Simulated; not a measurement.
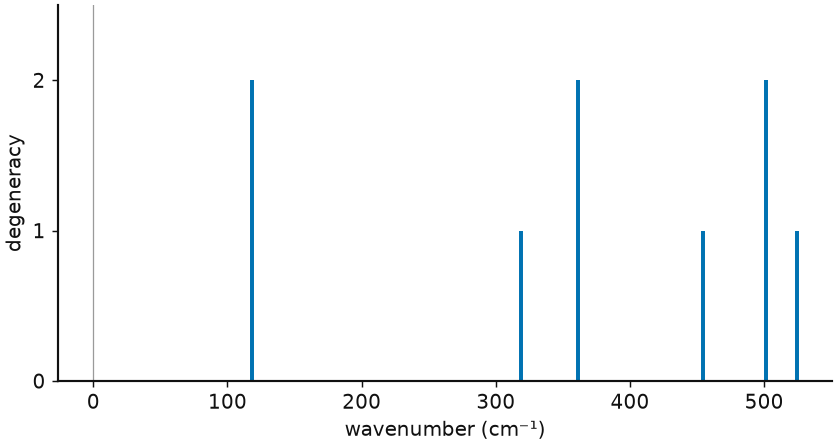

Method: harmonic phonon frequencies at the zone centre with atoms at rest in the given cell, without the long-range term of polar modes, the three translations left out, imaginary frequencies are negative; plane waves with PAW datasets, Γ-centred k mesh. Level: PBE, no spin polarisation.

wave cutoff 420 eV; k mesh 12×12×12; occupations fixed; pressure 0 GPa; phonon method linear response.

The given structure:
```xyz
4
Lattice="1.6344 0.9436 5.2984 -1.6344 0.9436 5.2984 0.0000 -1.8872 5.2984" Properties=species:S:1:pos:R:3 pbc="T T T"
Mg    0.0000    0.0000    7.9253
Zn    0.0000    0.0000    0.0139
O     0.0000    0.0000    2.0096
O     0.0000    0.0000    9.9201
```

Zone-centre optical phonon frequencies (the three acoustic modes are left out) for MgZnO₂, space group R3m (No. 160) (cell built by us, not taken from a database).

No frequency is imaginary, so the structure is stable to these displacements (zone-boundary modes weren't tested here). The highest mode lies at 524.5 cm⁻¹ (without the field of polar modes). The optical modes lie at 118.4 (×2), 318.6, 361.3 (×2), 454.2, 501.7 (×2), 524.5 cm⁻¹.

Timing: the PBE phonon run behind this took 19 min (wall time) on one thread of Intel Xeon at 2.7 GHz, with a peak memory of 1.9 GiB. The command was `dft run input.yaml --threads 1 --pin off --max-ram 2560MiB --backend cpu --events-out ev --progress --plain --runs-dir out`. The host was shared, so the time is rough. The program was a development build.
